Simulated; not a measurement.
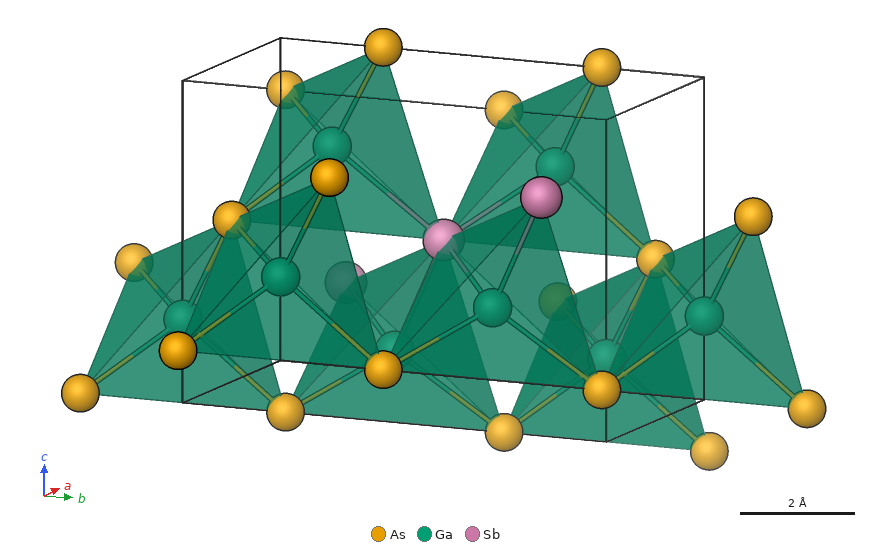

Drawn in the polyhedral manner and seen from a general direction. The edges of the conventional unit cell are marked. Some neighbours outside the box are added.

Ga$_{4}$SbAs$_{3}$, space group Pmm2 (No. 25), a = 4.09 Å, b = 8.19 Å, c = 5.77 Å, α = 90.00°, β = 90.00°, γ = 90.00°.

Electronic-structure method: difference of finished runs, DFT, PBE with spin-orbit coupling, plane waves, PAW. Parameters: plane waves to 420 eV.

> What is the band gap, if any?

A semiconductor at this level, with a gap of 0.05 eV.

The cell started as a structure type filled with these elements by a generator (whether the compound takes this form wasn't checked). Earlier steps of the study, as a rule a relaxation of our own, may have changed the cell and positions, so they can lie some per cent off the listed ones. It went into a calculation with the program.
